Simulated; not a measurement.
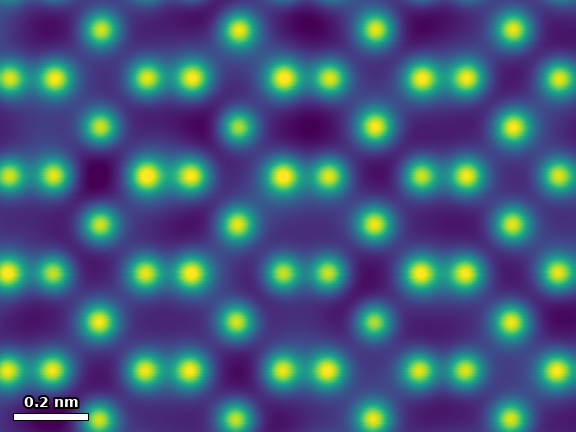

Integrated-DPC-like image of Rh (P6/mmm, No. 191) along [100]. Simulated as the projected potential of neutral atoms (B = 0.5 Å²) blurred by a 0.60 Å probe, the thin-sample limit of integrated differential phase contrast. A slight drift and the speckle of an amorphous layer were added. Structure used: a calculation's starting geometry; the starting structure was generated, so it need not be a known form of this composition.

### Interpret the image.

The columns repeat on a rectangular net of 2.64 × 3.73 Å (plane group p2mm). All columns are alike (Rh). The shortest distance between visible columns is 1.24 Å in projection. Along the beam the structure repeats every 4.30 Å (by the cell; the image doesn't show it).

Time and hardware: the run behind this (3 atoms in its input) took 30 s of wall time on one thread of Intel Xeon Platinum 8259CL (Skylake/Cascade Lake). The host was shared, and the program was a development build.
